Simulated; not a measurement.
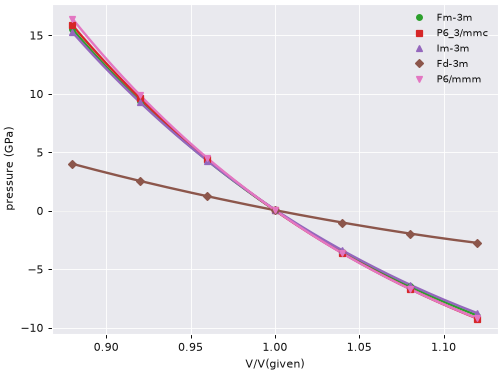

Plotted: pressure against V/V(given), with one curve for each structure, for Hf.

Method: plane-wave DFT, scalar-relativistic PAW made under PBE with cores redone for the functional, no dispersion; the given relaxed cell is scaled uniformly, energy at zero smearing counts from the unscaled cell, pressure at the given Fermi-Dirac smearing is positive in compression. Level: BLYP, no spin polarisation.

- wave cutoff: 420 eV
- smearing width: 0.1 eV

Settings that differ: Fm-3m: k mesh 14×14×14; P6_3/mmc: k mesh 13×13×4; Im-3m: k mesh 14×14×14; Fd-3m: k mesh 9×9×9; P6/mmm: k mesh 8×8×11; V(given) differs: Fm-3m 23.17 Å³/atom, P6_3/mmc 23.27 Å³/atom, Im-3m 22.90 Å³/atom, Fd-3m 37.42 Å³/atom, P6/mmm 22.94 Å³/atom.

Give the values behind the plot as a table.

Fm-3m:
| V/V(given) | pressure (GPa) |
| --- | --- |
| 0.88 | 15.52 |
| 0.92 | 9.38 |
| 0.96 | 4.29 |
| 1.00 | 0.04 |
| 1.04 | −3.51 |
| 1.08 | −6.48 |
| 1.12 | −8.97 |

P6_3/mmc:
| V/V(given) | pressure (GPa) |
| --- | --- |
| 0.88 | 15.85 |
| 0.92 | 9.62 |
| 0.96 | 4.40 |
| 1.00 | 0.03 |
| 1.04 | −3.63 |
| 1.08 | −6.69 |
| 1.12 | −9.23 |

Im-3m:
| V/V(given) | pressure (GPa) |
| --- | --- |
| 0.88 | 15.25 |
| 0.92 | 9.27 |
| 0.96 | 4.27 |
| 1.00 | 0.09 |
| 1.04 | −3.40 |
| 1.08 | −6.33 |
| 1.12 | −8.77 |

Fd-3m:
| V/V(given) | pressure (GPa) |
| --- | --- |
| 0.88 | 4.00 |
| 0.92 | 2.54 |
| 0.96 | 1.23 |
| 1.00 | 0.04 |
| 1.04 | −1.02 |
| 1.08 | −1.96 |
| 1.12 | −2.76 |

P6/mmm:
| V/V(given) | pressure (GPa) |
| --- | --- |
| 0.88 | 16.41 |
| 0.92 | 9.88 |
| 0.96 | 4.49 |
| 1.00 | 0.04 |
| 1.04 | −3.65 |
| 1.08 | −6.70 |
| 1.12 | −9.21 |

Cost: 34 timed runs behind this (BLYP equation of state) took 1.1 to 13 s of wall time each (median 2.7 s), on 2 threads of Arm Neoverse V1 (where recorded). Some hosts were shared, and the program was a development build.
